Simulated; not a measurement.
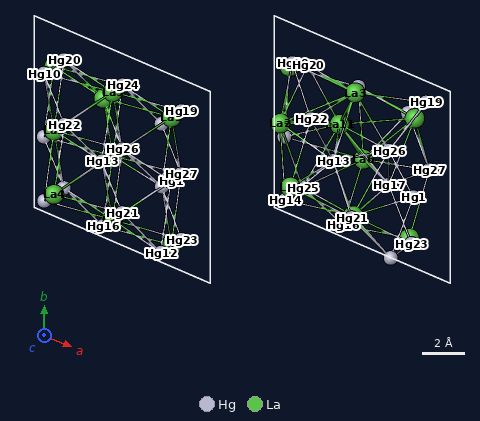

Two geometries of a defect cell of composition LaHg2, drawn at one scale. One is the start of a relaxation, the other its converged end. The picture is a ball-and-stick view of the cell of the calculation (origin shifted), seen along the c axis.

The calculation used an electronic-structure code, DFT PBE, scalar-relativistic, plane waves, PAW. Set-up: plane-wave cutoff 420 eV; k-point mesh 3 × 3 × 3; occupations gaussian; smearing width 0.05 eV; no spin polarisation; atoms relaxed in a fixed cell; force threshold 0.03 eV/Å; at most 40 steps.

Q: Which one is relaxed?

A: The right one is the relaxed one. Atoms near the defect were shaken at random by about 0.03 Å in each direction, so part of the fall in energy undoes that. After 13 geometry steps the energy has fallen by 1.302 eV per cell of the calculation. The largest force component goes from 0.88 to 0.025 eV/Å. The atom that moves furthest is a Hg atom (1.57 Å along [3 1 3]). Largest moves by element: Hg 1.57 Å, La 1.28 Å. The cell doesn't change. Some distances before and after: Hg–La 3.415 → 5.372 Å, Hg–La 3.442 → 5.372 Å, La–La 3.447 → 4.922 Å, Hg–La 5.091 → 3.756 Å. Bonds break, among them: Hg–La (3.41 → 5.37 Å), La–La (3.45 → 4.92 Å). Among the angles between lasting bonds that change: La–Hg–La 149.8° → 86.9°, La–Hg–Hg 120.0° → 72.6°, La–Hg–Hg 119.1° → 72.6°.

The PBE relaxation behind this (27 atoms in its input) needed 19 min of wall time on 8 threads of Arm Neoverse V2, with a peak memory of 7.7 GiB. Command: `dft run input.yaml --threads 8 --pin off --max-ram 14336MiB --backend cpu --events-out ev --progress --plain --runs-dir out`. The host was shared, so the time is rough. The program was a development build.
